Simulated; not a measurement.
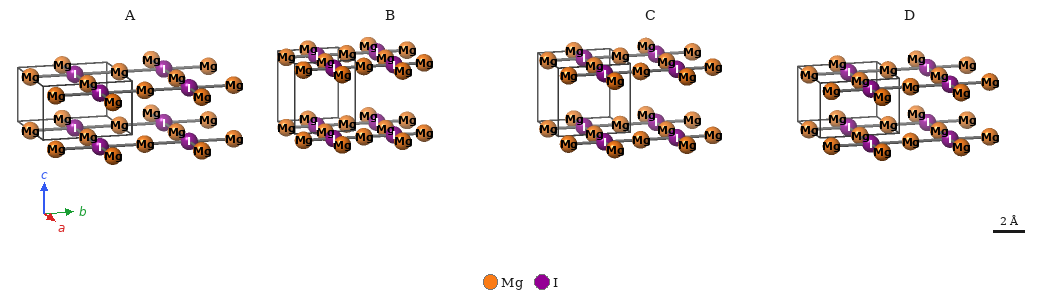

4 geometries from one relaxation of crystalline Mg2I (a generated structure, set up in P4/mmm) (coarse preliminary run), in shuffled order. A ball-and-stick model of the cell of the calculation, repeated 2 × 2 × 1 with one cell outlined, seen slightly off an axis.

The calculation used DFT PBE, scalar-relativistic, plane waves, PAW. Settings: plane-wave cutoff 420 eV; k-point mesh 4 × 4 × 4; occupations gaussian; smearing width 0.1 eV; no spin polarisation; cell and atoms relaxed; force threshold 0.04 eV/Å; at most 70 steps.

Put them in the order of the run, from the start to the converged end.

Answer. B, C, D, A. They are steps 0, 4, 8, 15, at +3753 meV per atom, +812 meV per atom, +329 meV per atom relative to the last. The energy falls by 3753 meV per atom in 13 accepted moves (15 points after the start). All forces vanish by symmetry, so only the cell relaxes. The pressure goes from 53.15 to 0.07 GPa. At 2 points the geometry stayed and the basis and grid were re-selected for the new cell (energy shift of 151 meV per atom at most each time). The atoms keep their places relative to the cell (all moves are under 0.005 Å). The volume changes by +66.0 %, with a = b 4.178 → 6.160 Å (+47.4 %), c 4.786 → 3.655 Å (−23.6 %). Some distances before and after: I–Mg 2.089 → 3.080 Å. The space group stays P4/mmm (No. 123).

Limits of the set-up: the k-point mesh may be coarse for a cell with partly filled bands.

Timing: the PBE cell relaxation behind this (3 atoms in its input) needed 21 s (wall time) on one thread of Intel Xeon 6975P-C (Granite Rapids), with a peak memory of 0.57 GiB. Launch command: `dft run input.yaml --threads 1 --pin off --max-ram 2048MiB --backend cpu --events-out ev --progress --plain --runs-dir out`. The host was shared, so the time is rough. The program was a development build.
